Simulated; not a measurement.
**Two runs on CuO**

System: CuO (4 atoms in the cell).
Method of run 1: DFT LDA+U+J, spin-orbit coupling, plane waves, PAW, U = 7 eV, J = 0.7 eV on Cu atom 1 d; U = 7 eV, J = 0.7 eV on Cu atom 2 d.

The structure was built on a prototype by a generator; it need not be a known phase. Text and figures count atoms from 1; the logs count them from 0 in places.

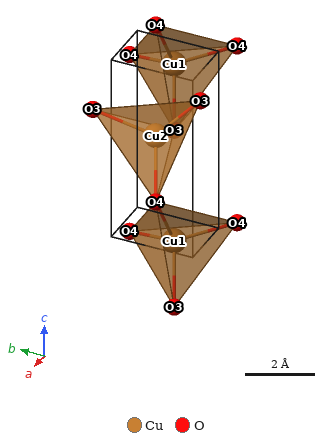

Fig. 1: The structure as given in the input (polyhedral view of the cell of the calculation, seen at an oblique angle; polyhedra are completed across the faces of the cell; atoms are numbered from 1 in the order of the input).

**The input, run 1**
```yaml
crystal:
  lattice:
    - [3.28802443, 0.0, 0.0]
    - [-1.64401221, 2.84751268, 0.0]
    - [0.0, 0.0, 5.38502486]
  atoms:
    - { symbol: Cu, position: [0.6666666667, 0.3333333333, 0.0], spin: 0.3, spin_axis: [0.0, 0.0, 1.0] }
    - { symbol: Cu, position: [0.3333333333, 0.6666666667, 0.5], spin: 0.3, spin_axis: [0.0, 0.0, -1.0] }
    - { symbol: O, position: [0.6666666667, 0.3333333333, 0.6252] }
    - { symbol: O, position: [0.3333333333, 0.6666666667, 0.1252] }
basis:
  ecutwfc: 420
  ecutrho_ratio: 4
kpoints:
  mp_grid: { grid: [7, 7, 4] }
hamiltonian:
  xc: lda
  hubbard:
    sites:
      - { site: 0, l: d, u: 7.0, j: 0.7, starting_ns: [{ occupation_matrix: s0 }] }
      - { site: 1, l: d, u: 7.0, j: 0.7, starting_ns: [{ occupation_matrix: s1 }] }
    occupation_matrices:
      s0:
        spinor_matrix:
          - [[0.97, 0.0], [0.0, 0.0], [0.0, 0.0], [0.0, 0.0], [0.0, 0.0], [0.0, 0.0], [0.0, 0.0], [0.0, 0.0], [0.0, 0.0], [0.0, 0.0]]
          - [[0.0, 0.0], [0.97, 0.0], [0.0, 0.0], [0.0, 0.0], [0.0, 0.0], [0.0, 0.0], [0.0, 0.0], [0.0, 0.0], [0.0, 0.0], [0.0, 0.0]]
          - [[0.0, 0.0], [0.0, 0.0], [0.97, 0.0], [0.0, 0.0], [0.0, 0.0], [0.0, 0.0], [0.0, 0.0], [0.0, 0.0], [0.0, 0.0], [0.0, 0.0]]
          - [[0.0, 0.0], [0.0, 0.0], [0.0, 0.0], [0.97, 0.0], [0.0, 0.0], [0.0, 0.0], [0.0, 0.0], [0.0, 0.0], [0.0, 0.0], [0.0, 0.0]]
          - [[0.0, 0.0], [0.0, 0.0], [0.0, 0.0], [0.0, 0.0], [0.97, 0.0], [0.0, 0.0], [0.0, 0.0], [0.0, 0.0], [0.0, 0.0], [0.0, 0.0]]
          - [[0.0, 0.0], [0.0, 0.0], [0.0, 0.0], [0.0, 0.0], [0.0, 0.0], [0.97, 0.0], [0.0, 0.0], [0.0, 0.0], [0.0, 0.0], [0.0, 0.0]]
          - [[0.0, 0.0], [0.0, 0.0], [0.0, 0.0], [0.0, 0.0], [0.0, 0.0], [0.0, 0.0], [0.97, 0.0], [0.0, 0.0], [0.0, 0.0], [0.0, 0.0]]
          - [[0.0, 0.0], [0.0, 0.0], [0.0, 0.0], [0.0, 0.0], [0.0, 0.0], [0.0, 0.0], [0.0, 0.0], [0.97, 0.0], [0.0, 0.0], [0.0, 0.0]]
          - [[0.0, 0.0], [0.0, 0.0], [0.0, 0.0], [0.0, 0.0], [0.0, 0.0], [0.0, 0.0], [0.0, 0.0], [0.0, 0.0], [0.97, 0.0], [0.0, 0.0]]
          - [[0.0, 0.0], [0.0, 0.0], [0.0, 0.0], [0.0, 0.0], [0.0, 0.0], [0.0, 0.0], [0.0, 0.0], [0.0, 0.0], [0.0, 0.0], [0.97, 0.0]]
      s1:
        spinor_matrix:
          - [[0.97, 0.0], [0.0, 0.0], [0.0, 0.0], [0.0, 0.0], [0.0, 0.0], [0.0, 0.0], [0.0, 0.0], [0.0, 0.0], [0.0, 0.0], [0.0, 0.0]]
          - [[0.0, 0.0], [0.97, 0.0], [0.0, 0.0], [0.0, 0.0], [0.0, 0.0], [0.0, 0.0], [0.0, 0.0], [0.0, 0.0], [0.0, 0.0], [0.0, 0.0]]
          - [[0.0, 0.0], [0.0, 0.0], [0.97, 0.0], [0.0, 0.0], [0.0, 0.0], [0.0, 0.0], [0.0, 0.0], [0.0, 0.0], [0.0, 0.0], [0.0, 0.0]]
          - [[0.0, 0.0], [0.0, 0.0], [0.0, 0.0], [0.97, 0.0], [0.0, 0.0], [0.0, 0.0], [0.0, 0.0], [0.0, 0.0], [0.0, 0.0], [0.0, 0.0]]
          - [[0.0, 0.0], [0.0, 0.0], [0.0, 0.0], [0.0, 0.0], [0.97, 0.0], [0.0, 0.0], [0.0, 0.0], [0.0, 0.0], [0.0, 0.0], [0.0, 0.0]]
          - [[0.0, 0.0], [0.0, 0.0], [0.0, 0.0], [0.0, 0.0], [0.0, 0.0], [0.97, 0.0], [0.0, 0.0], [0.0, 0.0], [0.0, 0.0], [0.0, 0.0]]
          - [[0.0, 0.0], [0.0, 0.0], [0.0, 0.0], [0.0, 0.0], [0.0, 0.0], [0.0, 0.0], [0.97, 0.0], [0.0, 0.0], [0.0, 0.0], [0.0, 0.0]]
          - [[0.0, 0.0], [0.0, 0.0], [0.0, 0.0], [0.0, 0.0], [0.0, 0.0], [0.0, 0.0], [0.0, 0.0], [0.97, 0.0], [0.0, 0.0], [0.0, 0.0]]
          - [[0.0, 0.0], [0.0, 0.0], [0.0, 0.0], [0.0, 0.0], [0.0, 0.0], [0.0, 0.0], [0.0, 0.0], [0.0, 0.0], [0.97, 0.0], [0.0, 0.0]]
          - [[0.0, 0.0], [0.0, 0.0], [0.0, 0.0], [0.0, 0.0], [0.0, 0.0], [0.0, 0.0], [0.0, 0.0], [0.0, 0.0], [0.0, 0.0], [0.97, 0.0]]
    ns_hold: until_converged
scf:
  occupations: { method: gaussian, width: 0.05 }
  lower_state_search: "off"
  max_iter: 150
output:
  forces: true
  stress: true
  eigenvalues: true
  populations: true
  hubbard: { sites: [{ site: 0, l: d }, { site: 1, l: d }] }
magnetization:
  noncollinear: true
  spin_orbit: true
```

Launched with:
```bash
dft run input.yaml --threads 4 --pin off --max-ram 6144MiB --backend cpu --events-out ev --progress --plain --runs-dir out
```

Hardware: 4 threads of Intel Xeon (Emerald Rapids), 12 GiB of memory available, shared host.

**Output, shortened to warnings, some set-up lines, iterations and results (run 1)**
```
Warning: output.stress: scf.convergence.dr2_threshold = 1e-7 eV (the SCF's general default) is looser than the 4e-10 eV advised for a printed stress (1e-10 eV for each atom of the cell: 4). What an SCF threshold leaves in a stress goes as its square root, and in the free energy as the threshold itself, and one threshold admits the most on a small cell: of the crystals measured, under no hybrid …
WARN: the starting moments were not kept: the SCF closed with an absolute magnetisation of 2.7e-5 μB, where they sum to 0.6 μB in size (2 sites). That is at most 0.1 of that sum. Measured as dr2_m measures the in/out step, that magnetisation stands 3.7e-10 eV from none, at or under the dr2_threshold of 1.0e-7 eV: it is no larger than a step whose dr2_m would equal this threshold. The system may …
Basis set: ecut = 420 eV, 989 PW (Γ)
Symmetry: 6 space group operations + 6 with time reversal
k-points: 36 of 196 (time reversal used)
Initial density: superposition of atomic densities (chi_scale 0.1, normalization cell, long waves kept (reshape's long-wave potential 0.00 eV rms))
[...]
SCF iter   1: F=—  HF=-14216.477327 eV  |F-HF|=—  |Δ(HF+E_count)|=         —  Δρ=1.04e-1  dr2=4.33e0  dr2_m=3.07e-1  ethr=3.10e-3  |M|=3.20e-17 ∫|m|=1.29e-1 μB  |m|>n=0.0e0 …
SCF iter   2: F=—  HF=-14215.710495 eV  |F-HF|=—  |Δ(HF+E_count)|=   7.67e-1  Δρ=3.41e-2  dr2=2.35e-1  dr2_m=1.28e-1  ethr=3.10e-3  |M|=3.96e-17 ∫|m|=1.69e-1 μB  |m|>n=0.0e0 …
SCF iter   3: F=—  HF=-14215.724692 eV  |F-HF|=—  |Δ(HF+E_count)|=   1.42e-2  Δρ=2.45e-2  dr2=6.22e-2  dr2_m=6.92e-2  ethr=4.69e-4  |M|=3.95e-17 ∫|m|=1.61e-1 μB  |m|>n=0.0e0 …
SCF iter   4: F=—  HF=-14215.798184 eV  |F-HF|=—  |Δ(HF+E_count)|=   7.35e-2  Δρ=1.78e-2  dr2=3.58e-2  dr2_m=3.66e-2  ethr=1.24e-4  |M|=3.19e-17 ∫|m|=1.57e-1 μB  |m|>n=0.0e0 …
SCF iter   5: F=—  HF=-14215.832055 eV  |F-HF|=—  |Δ(HF+E_count)|=   3.39e-2  Δρ=1.35e-2  dr2=9.92e-3  dr2_m=2.10e-2  ethr=7.15e-5  |M|=3.45e-17 ∫|m|=1.46e-1 μB  |m|>n=0.0e0 …
[... 22 lines ...]
SCF iter  28: F=-14215.875494 eV  HF=-14215.875494 eV  |F-HF|=2.28e-9  |Δ(HF+E_count)|=   1.90e-9  Δρ=7.68e-6  dr2=3.41e-11  dr2_m=6.82e-9  ethr=1.00e-12  |M|=3.06e-18 …
SCF iter  29: F=-14215.875494 eV  HF=-14215.875494 eV  |F-HF|=2.18e-9  |Δ(HF+E_count)|=  3.29e-10  Δρ=7.59e-6  dr2=8.52e-11  dr2_m=6.66e-9  ethr=1.00e-12  |M|=3.40e-18 …
SCF iter  30: F=-14215.875494 eV  HF=-14215.875494 eV  |F-HF|=1.57e-9  |Δ(HF+E_count)|=   4.39e-9  Δρ=6.41e-6  dr2=2.27e-11  dr2_m=4.75e-9  ethr=1.00e-12  |M|=3.00e-18 …
SCF iter  31: F=-14215.875494 eV  HF=-14215.875494 eV  |F-HF|=5.46e-12  |Δ(HF+E_count)|=   1.09e-8  Δρ=2.60e-7  dr2=4.06e-12  dr2_m=7.83e-12  ethr=1.00e-12  |M|=5.00e-18 …
SCF 1 converged in 31 iterations: F = -14215.875494 eV  dr2 = 4.06e-12
SCF converged after 31 iterations
Magnetization: |M| = 0.0000 μB,  M = (+0.0000, -0.0000, +0.0000) μB
Absolute magnetization: 0.0000 μB (∫|m|, with the PAW one-centre terms)
  site 0: m = (+0.0000, -0.0000, -0.0000) μB, |m| = 0.0000 μB  (R = 0.83 Å)
  site 1: m = (+0.0000, -0.0000, +0.0000) μB, |m| = 0.0000 μB  (R = 0.83 Å)
  site 2: m = (+0.0000, +0.0000, +0.0000) μB, |m| = 0.0000 μB  (R = 0.83 Å)
  site 3: m = (+0.0000, +0.0000, -0.0000) μB, |m| = 0.0000 μB  (R = 0.83 Å)
Free energy (F): -14215.875494 eV
Harris-Foulkes:  -14215.875494 eV  (|F-HF|=5.46e-12)
Internal energy: -14215.866553 eV  (E = F + TS)
E sigma→0 (E₀):  -14215.871024 eV
Entropy (-TS):   -0.008941 eV (-2.235 meV/atom)
Fermi energy:    6.791217 eV
--- Per-component energies (eV) ---
  E_band       = -1055.088122
  E_kinetic    = 935.743028
  E_local      = -10689.169829  (includes V_loc(G=0)·N_el)
  E_nonlocal   = 905.631141
  E_hartree    = 4626.899910
  E_xc         = -315.169777
  E_vxc        = -407.038796  (∫ρ·V_xc dr)
  E_hubbard    = 2.381985  (on-site DFT+U / exact-exchange correction)
  E_vhub       = -55.709190  (the Hubbard potential's part of the band-sum identity)
  E_paw        = -3492.043079  (= ΣΔE_a)
  E_vpaw       = -998.349549  (= ΣTr[D̂ρ^β])
  E_aug_tail   = 0.005439  (compensation charges beyond the density's cutoff)
  E_ewald      = -6191.243701
  E_core_change = 1.098330  (= ΣΔE_core)
  E_smearing   = -0.008941  (= −TS)
  E_closure    = 0.000000  (closes the sum)
  Σ components = -14215.875494   (vs F -14215.875494, Δ=0.00e0)
--- DFT+U+J on-site energies (Liechtenstein; fll double counting; per corrected site; eV) ---
  site 0 (l=d): U=7.0000  J=0.7000  Tr N=9.5989  E_int=277.317121  E_dc=276.126128  E_U=1.190992
  site 1 (l=d): U=7.0000  J=0.7000  Tr N=9.5989  E_int=277.317121  E_dc=276.126128  E_U=1.190992
--- Hubbard shell moments (per corrected site; Tr N, ν in electrons; μ in μ_B) ---
  shell 0: Tr N=9.5989  μ_S=(-0.0000, -0.0000, -0.0000)  μ_L=(-0.0000, -0.0000, -0.0000)  μ=(-0.0000, -0.0000, -0.0000)  ν=0.0204 (axis n/a)
  shell 1: Tr N=9.5989  μ_S=(+0.0000, -0.0000, +0.0000)  μ_L=(-0.0000, -0.0000, +0.0000)  μ=(-0.0000, -0.0000, +0.0000)  ν=0.0204 (axis n/a)
--- Specified on-site occupations, and those of the state reported ---
  electrons in the specified blocks: 19.4000 specified, 19.1978 found
  site 1 (l=d): largest change of an orbital's occupation 0.0423; electrons 9.7000 specified, 9.5989 found; spectral distance 0.0887
  site 0 (l=d): largest change of an orbital's occupation 0.0423; electrons 9.7000 specified, 9.5989 found; spectral distance 0.0887
--- Forces (eV/Å), atoms counted from 1 ---
  atom   1  Cu     0.00000000    -0.00000000    -0.05072248
[...]
```

The input of run 2 differs as follows (lines with − go, lines with + come):
```diff
-    - { symbol: Cu, position: [0.6666666667, 0.3333333333, 0.0], spin: 0.3, spin_axis: [0.0, 0.0, 1.0] }
-    - { symbol: Cu, position: [0.3333333333, 0.6666666667, 0.5], spin: 0.3, spin_axis: [0.0, 0.0, -1.0] }
+    - { symbol: Cu, position: [0.6666666667, 0.3333333333, 0.0], spin: 1.0, spin_axis: [0.0, 0.0, 1.0] }
+    - { symbol: Cu, position: [0.3333333333, 0.6666666667, 0.5], spin: 1.0, spin_axis: [0.0, 0.0, -1.0] }
-          - [[0.0, 0.0], [0.0, 0.0], [0.0, 0.0], [0.0, 0.0], [0.0, 0.0], [0.97, 0.0], [0.0, 0.0], [0.0, 0.0], [0.0, 0.0], [0.0, 0.0]]
+          - [[0.0, 0.0], [0.0, 0.0], [0.0, 0.0], [0.0, 0.0], [0.0, 0.0], [0.02, 0.0], [0.0, 0.0], [0.0, 0.0], [0.0, 0.0], [0.0, 0.0]]
-          - [[0.0, 0.0], [0.0, 0.0], [0.97, 0.0], [0.0, 0.0], [0.0, 0.0], [0.0, 0.0], [0.0, 0.0], [0.0, 0.0], [0.0, 0.0], [0.0, 0.0]]
+          - [[0.0, 0.0], [0.0, 0.0], [0.02, 0.0], [0.0, 0.0], [0.0, 0.0], [0.0, 0.0], [0.0, 0.0], [0.0, 0.0], [0.0, 0.0], [0.0, 0.0]]
+  write_density: true
+  write_potential: true
+  elf: true
+  volumetric_format: npy
```

What does this change do to the results?

With the same functional and potentials, run 2 lies 10.3 meV per atom lower. The net moment of the cell goes from 0.00 to 0.70 μB. The pressure goes from −16.57 to −15.22 GPa. The largest force goes from 0.051 to 0.520 eV/Å. The irreducible k-points go from 36 to 105. On the same kind of shared host run 2 took about 10 times as long.

**Output, shortened to warnings, some set-up lines, iterations and results (run 2)**
```
Warning: crystal.symmetry: narrowed to the stabiliser of the occupation matrices — unitary ops 6 → 1, anti-unitary 6 → 1; lowered by the specified shells (site 0, l: d), (site 1, l: d); largest admitted image defect 1.7e-9, smallest excluded 7.1e-1 — at a splitting's scale: the group the occupation matrices' own texture admits
Warning: output.stress: scf.convergence.dr2_threshold = 1e-7 eV (the SCF's general default) is looser than the 4e-10 eV advised for a printed stress (1e-10 eV for each atom of the cell: 4). What an SCF threshold leaves in a stress goes as its square root, and in the free energy as the threshold itself, and one threshold admits the most on a small cell: of the crystals measured, under no hybrid …
WARN: hamiltonian.hubbard: on 2 of 2 specified blocks the occupation matrix of this SCF's result fails the test of the specified filling. At site 0 (sites count from 0 in the list of atoms of the cell that this SCF solves) the least filled combination of the orbitals specified full has occupation 0.673, and the fullest combination of the orbitals specified empty has occupation 0.685; the filling …
Basis set: ecut = 420 eV, 989 PW (Γ)
Symmetry: 1 space group operations + 1 with time reversal
k-points: 105 of 196 (time reversal used)
Initial density: superposition of atomic densities (chi_scale 0.1, normalization cell, long waves kept (reshape's long-wave potential 0.00 eV rms))
[...]
SCF iter   1: F=—  HF=-14214.921110 eV  |F-HF|=—  |Δ(HF+E_count)|=         —  Δρ=9.94e-2  dr2=2.23e0  dr2_m=4.66e-1  ethr=3.10e-3  |M|=1.85e-3 ∫|m|=1.94e0 μB  |m|>n=0.0e0 …
SCF iter   2: F=—  HF=-14214.826249 eV  |F-HF|=—  |Δ(HF+E_count)|=   9.49e-2  Δρ=6.06e-2  dr2=7.21e-1  dr2_m=2.16e-1  ethr=3.10e-3  |M|=2.66e-3 ∫|m|=1.89e0 μB  |m|>n=0.0e0 …
SCF iter   3: F=—  HF=-14214.774394 eV  |F-HF|=—  |Δ(HF+E_count)|=   5.19e-2  Δρ=3.05e-2  dr2=1.46e-1  dr2_m=1.08e-1  ethr=1.44e-3  |M|=3.30e-3 ∫|m|=1.87e0 μB  |m|>n=0.0e0 …
SCF iter   4: F=—  HF=-14214.764375 eV  |F-HF|=—  |Δ(HF+E_count)|=   1.00e-2  Δρ=2.26e-2  dr2=6.93e-3  dr2_m=5.88e-2  ethr=2.91e-4  |M|=4.01e-3 ∫|m|=1.85e0 μB  |m|>n=0.0e0 …
SCF iter   5: F=—  HF=-14214.786199 eV  |F-HF|=—  |Δ(HF+E_count)|=   2.18e-2  Δρ=1.62e-2  dr2=1.86e-3  dr2_m=3.03e-2  ethr=1.39e-5  |M|=3.82e-3 ∫|m|=1.85e0 μB  |m|>n=0.0e0 …
[... 75 lines ...]
SCF iter  81: F=-14215.916801 eV  HF=-14215.916801 eV  |F-HF|=2.35e-8  |Δ(HF+E_count)|=   1.21e-7  Δρ=1.01e-5  dr2=2.72e-8  dr2_m=7.81e-9  ethr=2.14e-11  |M|=6.97e-1 …
SCF iter  82: F=-14215.916801 eV  HF=-14215.916801 eV  |F-HF|=1.41e-8  |Δ(HF+E_count)|=   2.85e-8  Δρ=7.86e-6  dr2=2.70e-8  dr2_m=7.04e-9  ethr=2.14e-11  |M|=6.97e-1 …
SCF iter  83: F=-14215.916801 eV  HF=-14215.916801 eV  |F-HF|=1.96e-8  |Δ(HF+E_count)|=   1.13e-8  Δρ=7.78e-6  dr2=2.38e-8  dr2_m=5.70e-9  ethr=2.14e-11  |M|=6.97e-1 …
SCF iter  84: F=-14215.916801 eV  HF=-14215.916801 eV  |F-HF|=4.95e-9  |Δ(HF+E_count)|=   1.23e-8  Δρ=4.92e-6  dr2=8.65e-9  dr2_m=1.86e-9  ethr=2.14e-11  |M|=6.97e-1 …
SCF 1 converged in 84 iterations: F = -14215.916801 eV  dr2 = 8.65e-9
SCF converged after 84 iterations
Magnetization: |M| = 0.6967 μB,  M = (+0.0000, +0.0010, +0.6967) μB
Absolute magnetization: 1.5466 μB (∫|m|, with the PAW one-centre terms)
Moment direction: turned by 0.0215 rad
  site 0: m = (+0.0000, +0.0002, -0.0094) μB, |m| = 0.0094 μB  (R = 0.83 Å)
  site 1: m = (+0.0000, +0.0003, +0.3305) μB, |m| = 0.3305 μB  (R = 0.83 Å)
  site 2: m = (+0.0000, +0.0003, +0.3784) μB, |m| = 0.3784 μB  (R = 0.83 Å)
  site 3: m = (+0.0000, +0.0001, -0.0310) μB, |m| = 0.0310 μB  (R = 0.83 Å)
Free energy (F): -14215.916801 eV
Harris-Foulkes:  -14215.916801 eV  (|F-HF|=4.95e-9)
Internal energy: -14215.913956 eV  (E = F + TS)
E sigma→0 (E₀):  -14215.915379 eV
Entropy (-TS):   -0.002846 eV (-0.711 meV/atom)
Fermi energy:    7.102754 eV
--- Per-component energies (eV) ---
  E_band       = -1072.699021
  E_kinetic    = 934.059984
  E_local      = -10658.412820  (includes V_loc(G=0)·N_el)
  E_nonlocal   = 894.619484
  E_hartree    = 4599.921405
  E_xc         = -315.914184
  E_vxc        = -408.020928  (∫ρ·V_xc dr)
  E_hubbard    = 2.012647  (on-site DFT+U / exact-exchange correction)
  E_vhub       = -55.490876  (the Hubbard potential's part of the band-sum identity)
  E_paw        = -3482.060591  (= ΣΔE_a)
  E_vpaw       = -979.293993  (= ΣTr[D̂ρ^β])
  E_aug_tail   = 0.005489  (compensation charges beyond the density's cutoff)
  E_ewald      = -6191.243701
  E_core_change = 1.098330  (= ΣΔE_core)
  E_smearing   = -0.002846  (= −TS)
  E_closure    = 0.000000  (closes the sum)
  Σ components = -14215.916801   (vs F -14215.916801, Δ=0.00e0)
--- DFT+U+J on-site energies (Liechtenstein; fll double counting; per corrected site; eV) ---
  site 0 (l=d): U=7.0000  J=0.7000  Tr N=9.3022  E_int=259.293713  E_dc=258.412931  E_U=0.880782
  site 1 (l=d): U=7.0000  J=0.7000  Tr N=9.5919  E_int=276.813925  E_dc=275.682060  E_U=1.131865
--- Hubbard shell moments (per corrected site; Tr N, ν in electrons; μ in μ_B) ---
  shell 0: Tr N=9.3022  μ_S=(+0.0000, +0.0002, -0.0113)  μ_L=(+0.0000, +0.0003, -0.3304)  μ=(+0.0000, +0.0004, -0.3417)  ν=0.4357 along (+0.000, +0.000, -1.000)
  shell 1: Tr N=9.5919  μ_S=(+0.0000, +0.0003, +0.3024)  μ_L=(-0.0000, -0.0000, +0.1097)  μ=(+0.0000, +0.0003, +0.4120)  ν=0.0256 along (+0.000, +0.001, +1.000)
--- Specified on-site occupations, and those of the state reported ---
  electrons in the specified blocks: 17.5000 specified, 18.8941 found
  site 1 (l=d): largest change of an orbital's occupation 0.9713; electrons 8.7500 specified, 9.5919 found; spectral distance 0.8088
  site 0 (l=d): largest change of an orbital's occupation 0.7552; electrons 8.7500 specified, 9.3022 found; spectral distance 0.3576
--- Forces (eV/Å), atoms counted from 1 ---
[...]
```

**The two runs side by side**

| quantity | run 1 | run 2 |
| --- | --- | --- |
| outcome | converged | converged |
| free energy per atom (eV) | −3553.9689 | −3553.9792 |
| energy per atom, smearing taken to zero (eV) | −3553.9678 | −3553.9788 |
| gap on the mesh (eV) | 0.00 | 0.00 |
| net moment of the cell (μB) | 0.00 | 0.70 |
| absolute moment of the cell (μB) | 0.00 | 1.55 |
| pressure (GPa) | −16.57 | −15.22 |
| largest force (eV/Å) | 0.051 | 0.520 |
| irreducible k-points | 36 | 105 |
| plane waves at Γ | 989 | 989 |
| wall time (shared host) | 21 s | 3.5 min |

For run 1: Warnings: starting moments were lost or changed; the SCF threshold is looser than advised for the printed stress. The cell is under a tension of 16.6 GPa at this level, so it is not at its volume of zero pressure. For run 2: Warnings: the typed occupations were not kept; the SCF threshold is looser than advised for the printed stress; the occupation matrices lower the symmetry. The cell is under a tension of 15.2 GPa at this level, so it is not at its volume of zero pressure.
